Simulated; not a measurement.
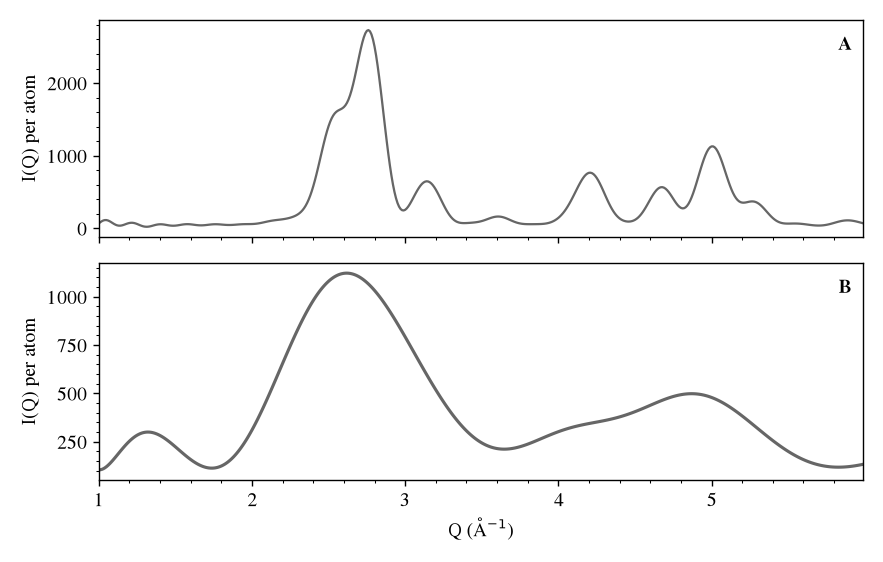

X-ray scattering of spheres cut from the crystal structure of Ge (P6_3/mmc, a = 2.969 Å, b = 2.969 Å, c = 9.462 Å, α = 90.00°, β = 90.00°, γ = 120.00°), calculated atom by atom with the Debye equation (B = 0.5 Å², no relaxation of the surface). Structure used: the geometry relaxed with DFT, LDA (PW92), plane waves (420 eV) with PAW, scalar-relativistic; the starting structure was generated, so it need not be a known form of this composition.

### The spheres are 10 and 36 Å across. Which curve is which?

curve A: 36 Å (1339 atoms); curve B: 10 Å (21 atoms). Peak widths go roughly as 2π/D, so the largest sphere has the sharpest peaks.

### Index the main peaks of the largest sphere.

Q ≈ 2.76 Å⁻¹: 004 + 102; Q ≈ 3.14 Å⁻¹: 103; Q ≈ 4.21 Å⁻¹: 105 + 110; Q ≈ 4.68 Å⁻¹: 106; Q ≈ 5.01 Å⁻¹: 114 + 202.

Run time: the run behind this (4 atoms in its input) took 29 s on 2 threads of Arm Neoverse V1. The host was shared, so the time is rough. The program was a development build.
